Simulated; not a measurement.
```
CELL_PARAMETERS angstrom
3.69600 -2.13389 0.00000
0.00000 4.26777 0.00000
0.00000 0.00000 20.00000
ATOMIC_POSITIONS crystal
C 0.00000 0.00000 0.30000
C 0.33333 0.33333 0.30000
C 0.66667 0.33333 0.30000
C 0.00000 0.66667 0.30000
C 0.33333 0.66667 0.30000
C 0.66667 0.00000 0.30000
H 0.00000 0.33333 0.47302
H 0.00000 0.33333 0.43588
```

The calculation used DFT r2SCAN+rVV10, scalar-relativistic, plane waves, PAW.

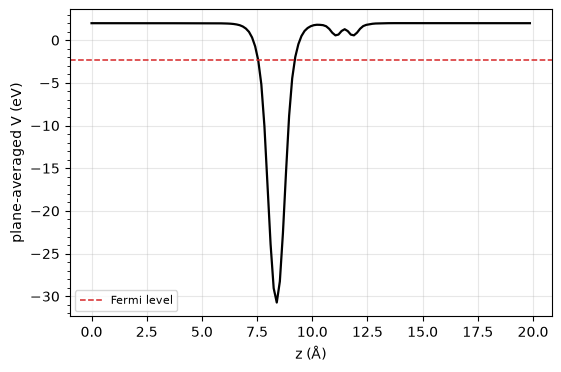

HC3 (slab). Plane average of the electrostatic potential energy of an electron across the slab.

### How far above the Fermi level of the calculation is the vacuum level?

4.3 eV.

### How thick is the slab, and how wide the vacuum?

The outermost nuclei are 3.5 Å apart, in 3 atomic planes; the rest of the cell's height, 16.5 Å, is vacuum.

Time and hardware: the r2SCAN+rVV10 relaxation behind this (8 atoms in its input) took 80 s of wall time on 4 threads of Intel Xeon Platinum 8259CL (Skylake/Cascade Lake), with a peak memory of 1.5 GiB. The host was shared, and the program was a development build.
